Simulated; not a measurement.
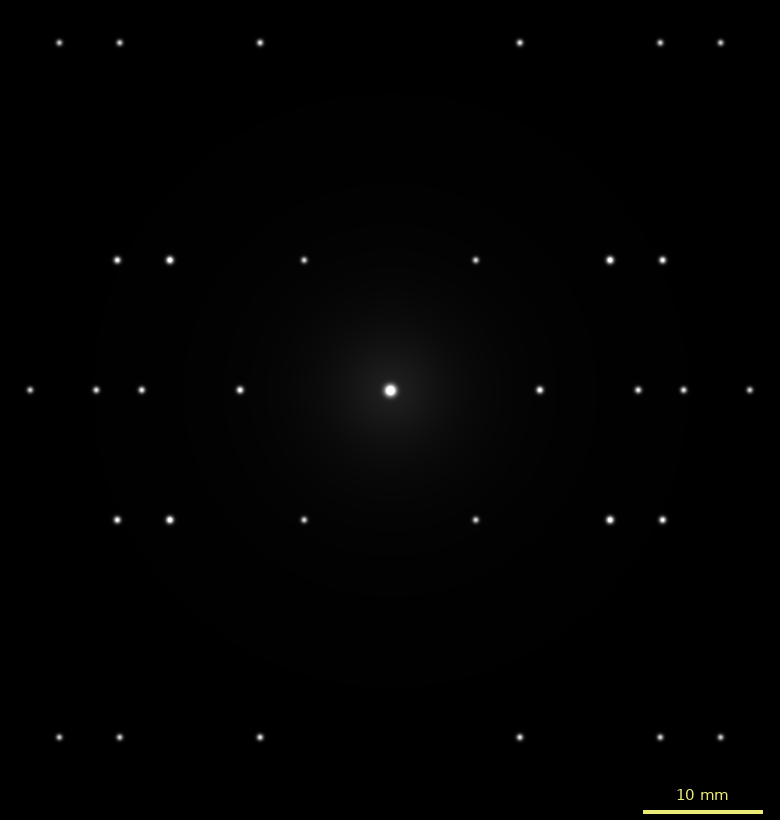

Simulated X-ray rotation photograph: Cu Kα radiation (λ = 1.5418 Å), cylindrical film of radius 28.65 mm unrolled, rotation axis vertical and normal to the beam, kinematic intensities without Lorentz or polarisation factors, the film spanning ±63° about the beam; spots down to d = 1.40 Å.

Question: What lattice repeat along the rotation axis do the layer lines give?

Answer: The first layer line lies 11.0 mm from the equator, so tan ν = 0.383, sin ν = 0.358 and the period is λ/sin ν = 4.31 Å. Further lines follow at 29.3 mm.

The crystal is Ag, space group Fd-3m (No. 227), a = 6.095 Å. Structure: coordinates from a relaxation with the program, DFT, r2SCAN, plane waves (500 eV) with PAW, scalar-relativistic; the starting structure was generated, so it need not be a known form of this composition.

Question: About which axis was it rotated?

Answer: About [110] (or an equivalent direction), whose length in the conventional cell is 8.619 Å; the F centring shortens the period to 1/2 of it.

Run time: the r2SCAN relaxation behind this (2 atoms in its input) took 54 s of wall time on one thread of Intel Xeon Platinum 8259CL (Skylake/Cascade Lake). The host was shared with other jobs. The program was a development build.
